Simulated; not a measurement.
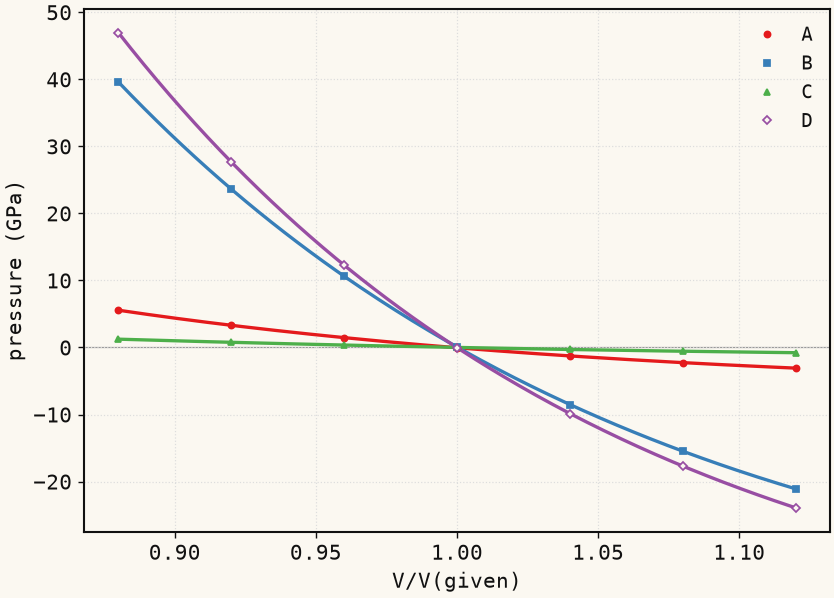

The plot gives the computed pressure against V/V(given), with one curve for each element, for Ba, Fe, Mg and Mo (all in space group P6/mmm (No. 191)). The labels are replaced by letters.

Method: plane-wave DFT, scalar-relativistic PAW made under PBE with cores redone for the functional, no dispersion; the given relaxed cell is scaled uniformly, energy at zero smearing counts from the unscaled cell, pressure at the given Fermi-Dirac smearing is positive in compression. Level: PBE, no spin polarisation.

wave cutoff 420 eV; smearing width 0.1 eV.

Which letter stands for which compound?

Answer. A: Mg; B: Mo; C: Ba; D: Fe.

Note: held non-magnetic: a magnetic state may lie lower (Fe).

Time and hardware: 28 timed runs behind this (PBE equation of state; inputs of 3 atoms) needed 3.8 to 22 s of wall time each (median 12 s), on one thread (processor not recorded). The program was a development build.
